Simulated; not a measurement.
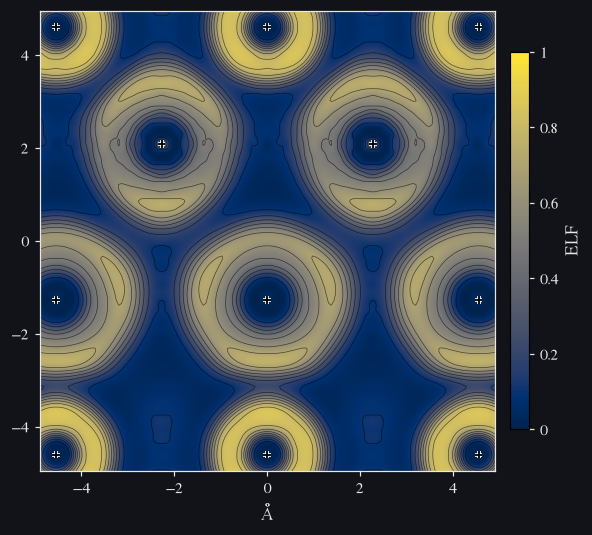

The electron localisation function on a plane through atoms (crosses mark nuclei in the plane).

Method: DFT PBEsol, scalar-relativistic, plane waves, PAW.

Candidates:
A. YSb, a = 6.19 Å, b = 6.19 Å, c = 6.19 Å, α = 90.00°, β = 90.00°, γ = 90.00°. Space group Fm-3m; started from the rocksalt prototype; computed pressure about −2 GPa in this cell.
B. LaTe₂, a = 4.55 Å, b = 4.55 Å, c = 9.21 Å, α = 90.00°, β = 90.00°, γ = 90.00°. Space group P4/nmm; started from the UAs2 prototype.
C. HfN, a = 4.52 Å, b = 4.52 Å, c = 4.52 Å, α = 90.00°, β = 90.00°, γ = 90.00°. Space group Fm-3m; started from the rocksalt prototype; computed pressure about −3 GPa in this cell; computed without spin polarisation.

Question: Which candidate gave the map?

Answer: Candidate B: LaTe₂ on the (100) plane of the conventional cell, which holds La and Te. La–Te (3.33 Å): the ELF peaks at about 0.75 in the valence shell of Te, 1.3 Å from its nucleus, and drops to about 0.20 between the two atoms. La–Te (3.39 Å): the ELF peaks at about 0.70 in the valence shell of Te, 1.3 Å from its nucleus, and drops to about 0.15 between the two atoms.

Run times: 3 timed runs behind this (PBEsol single point; inputs of 2 to 6 atoms) took 5.4 to 17 s of wall time each, on 4 to 8 threads of Intel Xeon at 2.5 GHz (Skylake/Cascade Lake). The hosts were shared, so the times are rough. The program was a development build.
